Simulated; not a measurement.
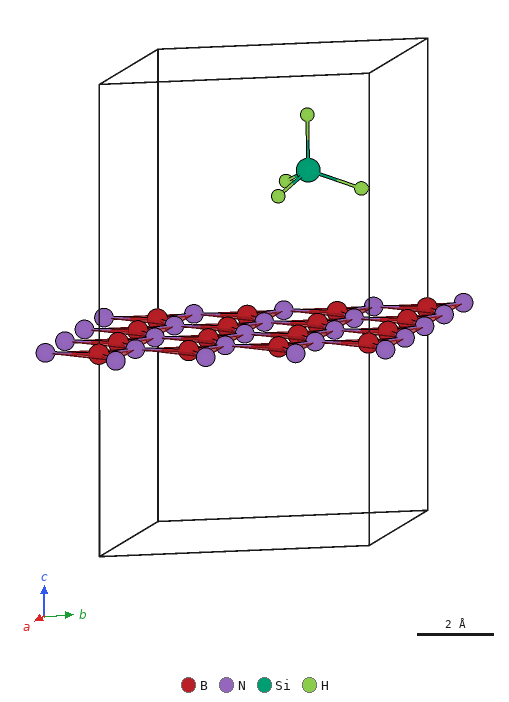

Fig. 1: The input geometry (polyhedral view of the cell of the calculation, with the vacuum cut short, seen slightly off an axis; polyhedra are completed across the faces of the cell). An atom can appear more than once, as a periodic image.

**Nudged elastic band of SiB$_{9}$H$_{4}$N$_{9}$ (part 1 of 3)**

- system: SiB$_{9}$H$_{4}$N$_{9}$ (slab, 23 atoms in the cell)
- method: DFT PBE, scalar-relativistic, plane waves, PAW, PAW set soft_1, no spin polarisation

It belongs to a series of runs on one base structure; here: band between the two ends.

### What the program printed
```
Warning: neb: disabling space-group detection — the band's intermediate images generally break the endpoint symmetry, so no spatial operation reduces the k-mesh or symmetrises the density, except that a semilocal band can use its path's symmetry ahead of convergence; time reversal is kept, so that k and −k are solved as one point where they differ and the mesh holds both, and exact exchange and, on two spinor components, a DFT+U term hold to it where the run has them: on two components no moment then forms, and a state that bears one, which a typed moment (crystal.atoms[].spin; refused beside efield: under a hybrid functional) reaches, can lie lower, under hf by electronvolts; crystal.symmetry.detect: false (a key that needs symmetry detection or time reversal refuses this as the deck is read) with time_reversal: false beside it drops time reversal too
Engine: dft, aarch64-unknown-linux-gnu
Pseudopotentials: kind: paw
Pseudopotential: B, paw, valence charge 3, recommended cutoff 420 eV (normal), [file]
Pseudopotential: N, paw, valence charge 5, recommended cutoff 420 eV (normal), [file]
Pseudopotential: Si, paw, valence charge 4, recommended cutoff 420 eV (normal), [file]
Pseudopotential: H, paw, valence charge 1, recommended cutoff 420 eV (normal), [file]
Functional definition: PBE
  parameter kappa = 0.804
  parameter beta = 0.06672455060314922
  exchange = pbe_x(kappa = kappa, mu = beta*pi^2/3)
  correlation = pbe_c(beta = beta)
NEB image 0
Crystal: 23 atoms, lattice volume = 638.357 Å³
Basis set: ecut = 420 eV, 12523 PW (Γ), exchange–correlation on 108×108×180 points (8 copies of the dense FFT grid, shifted against one another)
Bands: 63, of which v1, the nominal top of the filled ones, is band 40 counted from 1 (39 counted from 0)
Symmetry: 1 space group operations
k-points: 4
Non-local potential: B, projectors of the file, l = 0: 2, l = 1: 2, l = 2: 1
Non-local potential: N, projectors of the file, l = 0: 2, l = 1: 2, l = 2: 1
Non-local potential: Si, projectors of the file, l = 0: 2, l = 1: 2, l = 2: 1
Non-local potential: H, projectors of the file, l = 0: 2, l = 1: 1
PAW form: soft (Blöchl's): semilocal exchange-correlation on the pseudo side does not see the compensation charge
PAW one-centre angular grid: B, 110 points (default); XC on 64 Gauss nodes
PAW one-centre angular grid: N, 110 points (default); XC on 64 Gauss nodes
PAW one-centre angular grid: Si, 110 points (default); XC on 64 Gauss nodes
PAW one-centre angular grid: H, 110 points (default); XC on 64 Gauss nodes
Initial wavefunctions: pseudopotential atomic-orbital guess
Functional: x = pbe(κ = 0.804, μ = 0.2195149727645171), c = pbe(β = 0.06672455060314922)
SCF iter   1: F=—  HF=-5599.088511 eV  |F-HF|=—  |Δ(HF+E_count)|=         —  Δρ=8.83e-2  dr2=5.05e1  ethr=3.10e-3  ⟨swp⟩=7.0  Hψ=1297  notcnv=0  defer=27
preconditioner: auto → Resta (q_TF=auto, 1.930 Å⁻¹)  ε∞=1.6  [insulator: Δε(μ)=6.372 eV  Ē_g=16.350 eV  σ=0.020 eV  W_gap=1.00  n_scr=84 (ndim 8)  ℏωp=13.1 eV  f_vac=0.528  D(μ)=0.00/eV (n_scr^D=0)  ε∞_Penn≈1.6  vacuum switching on, ρ_ref=1.9e-2 e/Å³]
SCF iter   2: F=—  HF=-5582.909436 eV  |F-HF|=—  |Δ(HF+E_count)|=    1.62e1  Δρ=3.63e-2  dr2=5.28e0  ethr=3.10e-3  ⟨swp⟩=3.0  Hψ=614  notcnv=0  defer=73
SCF iter   3: F=—  HF=-5581.403703 eV  |F-HF|=—  |Δ(HF+E_count)|=    1.51e0  Δρ=1.32e-2  dr2=9.13e-1  ethr=3.10e-3  ⟨swp⟩=3.5  Hψ=484  notcnv=0  defer=67
SCF iter   4: F=—  HF=-5581.171670 eV  |F-HF|=—  |Δ(HF+E_count)|=   2.32e-1  Δρ=1.81e-3  dr2=9.71e-3  ethr=1.14e-3  ⟨swp⟩=6.8  Hψ=537  notcnv=0  defer=61
SCF iter   5: F=—  HF=-5581.175831 eV  |F-HF|=—  |Δ(HF+E_count)|=   4.16e-3  Δρ=2.19e-4  dr2=3.18e-4  ethr=1.21e-5  ⟨swp⟩=3.5  Hψ=439  notcnv=0  defer=61
SCF iter   6: F=—  HF=-5581.175842 eV  |F-HF|=—  |Δ(HF+E_count)|=   1.09e-5  Δρ=3.67e-5  dr2=1.06e-5  ethr=3.97e-7  ⟨swp⟩=2.0  Hψ=322  notcnv=0  defer=61
SCF iter   7: F=—  HF=-5581.175637 eV  |F-HF|=—  |Δ(HF+E_count)|=   2.06e-4  Δρ=2.19e-5  dr2=3.13e-6  ethr=1.32e-8  ⟨swp⟩=2.0  Hψ=381  notcnv=0  defer=61
SCF iter   8: F=—  HF=-5581.175636 eV  |F-HF|=—  |Δ(HF+E_count)|=   4.22e-7  Δρ=6.33e-6  dr2=2.12e-7  ethr=3.91e-9  ⟨swp⟩=2.0  Hψ=348  notcnv=0  defer=61
SCF iter   9: F=-5581.175636 eV  HF=-5581.175636 eV  |F-HF|=2.82e-9  |Δ(HF+E_count)|=   2.11e-8  Δρ=1.46e-6  dr2=1.25e-8  ethr=1.25e-10  ⟨swp⟩=4.0  Hψ=734  notcnv=0
SCF 1 converged in 9 iterations: F = -5581.175636 eV  dr2 = 1.25e-8
  greatest PAW one-centre occupation: 0.799 electrons in one spin orbital (limit 2), on the N atom at site 9 (counted from 0), in its partial waves of l = 0
NSCF: frozen V_eff on 4 k-points
NEB image 4
SCF iter   1: F=—  HF=-5599.062171 eV  |F-HF|=—  |Δ(HF+E_count)|=         —  Δρ=8.82e-2  dr2=5.04e1  ethr=3.10e-3  ⟨swp⟩=7.0  Hψ=1286  notcnv=0  defer=26
preconditioner: auto → Resta (q_TF=auto, 1.930 Å⁻¹)  ε∞=1.6  [insulator: Δε(μ)=6.372 eV  Ē_g=16.352 eV  σ=0.020 eV  W_gap=1.00  n_scr=84 (ndim 8)  ℏωp=13.1 eV  f_vac=0.533  D(μ)=0.00/eV (n_scr^D=0)  ε∞_Penn≈1.6  vacuum switching on, ρ_ref=1.9e-2 e/Å³]
SCF iter   2: F=—  HF=-5582.908753 eV  |F-HF|=—  |Δ(HF+E_count)|=    1.62e1  Δρ=3.63e-2  dr2=5.27e0  ethr=3.10e-3  ⟨swp⟩=3.0  Hψ=614  notcnv=0  defer=73
SCF iter   3: F=—  HF=-5581.405699 eV  |F-HF|=—  |Δ(HF+E_count)|=    1.50e0  Δρ=1.32e-2  dr2=9.10e-1  ethr=3.10e-3  ⟨swp⟩=2.0  Hψ=464  notcnv=0  defer=73
SCF iter   4: F=—  HF=-5581.172592 eV  |F-HF|=—  |Δ(HF+E_count)|=   2.33e-1  Δρ=1.80e-3  dr2=9.11e-3  ethr=1.14e-3  ⟨swp⟩=11.2  Hψ=865  notcnv=0  defer=62
SCF iter   5: F=—  HF=-5581.178191 eV  |F-HF|=—  |Δ(HF+E_count)|=   5.60e-3  Δρ=2.01e-4  dr2=1.76e-4  ethr=1.14e-5  ⟨swp⟩=5.2  Hψ=495  notcnv=0  defer=63
SCF iter   6: F=—  HF=-5581.178292 eV  |F-HF|=—  |Δ(HF+E_count)|=   1.00e-4  Δρ=3.55e-5  dr2=9.64e-6  ethr=2.21e-7  ⟨swp⟩=2.5  Hψ=373  notcnv=0  defer=61
SCF iter   7: F=—  HF=-5581.178400 eV  |F-HF|=—  |Δ(HF+E_count)|=   1.08e-4  Δρ=2.04e-5  dr2=2.75e-6  ethr=1.21e-8  ⟨swp⟩=2.0  Hψ=377  notcnv=0  defer=61
SCF iter   8: F=-5581.178400 eV  HF=-5581.178400 eV  |F-HF|=1.20e-8  |Δ(HF+E_count)|=   5.00e-7  Δρ=4.56e-6  dr2=9.81e-8  ethr=1.25e-10  ⟨swp⟩=3.2  Hψ=937  notcnv=0
SCF 2 converged in 8 iterations: F = -5581.178400 eV  dr2 = 9.81e-8
  greatest PAW one-centre occupation: 0.799 electrons in one spin orbital (limit 2), on the N atom at site 7 (counted from 0), in its partial waves of l = 0
NSCF: frozen V_eff on 4 k-points
NEB end point (image 0): max|allowed force component| = 8.322e-3 eV/Å (the criterion of neb.relax_end_points is 1.000e-2)
NEB end point (image 4): max|allowed force component| = 1.693e-2 eV/Å (the criterion of neb.relax_end_points is 1.000e-2)
NEB image 1
SCF iter   1: F=—  HF=-5599.084046 eV  |F-HF|=—  |Δ(HF+E_count)|=         —  Δρ=8.82e-2  dr2=5.05e1  ethr=3.10e-3  ⟨swp⟩=7.0  Hψ=1290  notcnv=0  defer=29
[...]
preconditioner: auto → Resta (q_TF=auto, 1.930 Å⁻¹)  ε∞=1.6  [insulator: Δε(μ)=6.377 eV  Ē_g=16.351 eV  σ=0.020 eV  W_gap=1.00  n_scr=84 (ndim 8)  ℏωp=13.1 eV  f_vac=0.532  D(μ)=0.00/eV (n_scr^D=0)  ε∞_Penn≈1.6  vacuum switching on, ρ_ref=1.9e-2 e/Å³]
NEB image 2
preconditioner: auto → Resta (q_TF=auto, 1.930 Å⁻¹)  ε∞=1.6  [insulator: Δε(μ)=6.378 eV  Ē_g=16.353 eV  σ=0.020 eV  W_gap=1.00  n_scr=84 (ndim 8)  ℏωp=13.1 eV  f_vac=0.532  D(μ)=0.00/eV (n_scr^D=0)  ε∞_Penn≈1.6  vacuum switching on, ρ_ref=1.9e-2 e/Å³]
NEB image 3
preconditioner: auto → Resta (q_TF=auto, 1.930 Å⁻¹)  ε∞=1.6  [insulator: Δε(μ)=6.377 eV  Ē_g=16.354 eV  σ=0.020 eV  W_gap=1.00  n_scr=84 (ndim 8)  ℏωp=13.1 eV  f_vac=0.530  D(μ)=0.00/eV (n_scr^D=0)  ε∞_Penn≈1.6  vacuum switching on, ρ_ref=1.9e-2 e/Å³]
NEB image 2
NSCF: frozen V_eff on 4 k-points
NEB image 3
NSCF: frozen V_eff on 4 k-points
NEB image 1
NSCF: frozen V_eff on 4 k-points
the search or the solves at the SCF's close may have found levels that the self-consistency loop had missed (the run counts none). By its estimate they hold under 1e-12 electrons; where the run keeps them, the occupations were computed again with them
the band table was solved once a step of the walk had ended and its energy, with any forces and stress, was formed, with the checks that follow a solve (1910 applications of the Hamiltonian). They found nothing against the state; the energy, forces and stress were not computed again (output.eigenvalues in the input reference)
```

Timing: the PBE path search behind this (23 atoms in its input) took 6.2 min (wall time) on one thread of Arm Neoverse V1, with a peak memory of 1 GiB. Launch command: `dft run input.yaml --threads 1 --pin off --max-ram 3072MiB --backend cpu --events-out ev --progress --plain --runs-dir out`. The host was shared, so the time is rough. The program was a development build.
